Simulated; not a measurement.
The calculation's input:

```
crystal:
  lattice:
    - [2.11083881, 1.21869336, 6.8953396]
    - [-2.11083881, 1.21869336, 6.8953396]
    - [0.0, -2.43738671, 6.8953396]
  atoms:
    - { symbol: In, position: [0.507693, 0.507693, 0.507693] }
    - { symbol: Ga, position: [0.993573, 0.993573, 0.993573] }
    - { symbol: As, position: [0.122013, 0.122013, 0.122013] }
    - { symbol: As, position: [0.62672, 0.62672, 0.62672] }
kpoints:
  mp_grid: { grid: [6, 6, 6] }
hamiltonian:
  xc: pbesol
scf:
  occupations: { method: fermi_dirac, width: 0.03 }
relax:
  f_tol: 0.01
  cell: {}
  max_steps: 120
output:
  write_density: true
  write_potential: true
  elf: true
  volumetric_format: npy
```

Command:

```sh
dft run input.yaml --threads 2 --pin off --max-ram 2211MiB --backend cpu --events-out ev --progress --plain --runs-dir out
```

Below, planes, directions and counts refer to the conventional cell (a = 4.16 Å, b = 4.16 Å, c = 20.40 Å, α = 90.00°, β = 90.00°, γ = 120.00°).

The fields are those of the run's last geometry, not of the input's.

Space group R3m; a cell that goes back to a database of computed crystals (as listed there, or changed since), not necessarily the ambient phase; started from the InAgSe2-160 prototype, which need not be the ambient phase.

The calculation used DFT, PBEsol, plane waves, PAW.

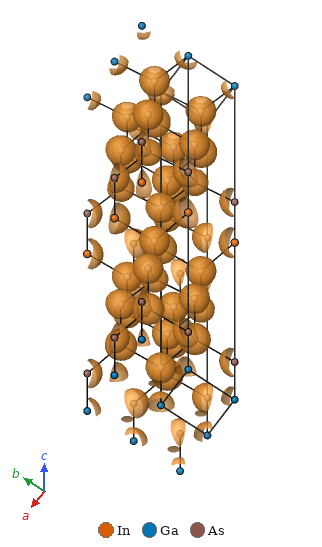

InGaAs₂. Isosurface of the valence charge density (pseudo) at 0.8 e/Å³ (orange), seen at an oblique angle. Sticks mark near contacts.

Which contacts does the surface bridge?

Answer. At this value the density breaks into separate islands; it holds about 70 % of the electrons treated as valence (semicore included). It bridges none of the near contacts. It is pinched off along the sampled Ga–As (2.45 Å), In–As (2.59 Å), Ga–As (2.51 Å) and In–As (2.63 Å) contacts. On the grid the lowest density along these lines, outside the cores, is 0.47 e/Å³ (Ga–As, 2.45 Å), 0.43 e/Å³ (In–As, 2.59 Å), 0.43 e/Å³ (Ga–As, 2.51 Å) and 0.41 e/Å³ (In–As, 2.63 Å).

The PBEsol relaxation behind this (4 atoms in its input) took 81 s on 2 threads of Intel Xeon at 2.5 GHz (Skylake/Cascade Lake), with a peak memory of 0.48 GiB. The host was shared with other jobs. The program was a development build.
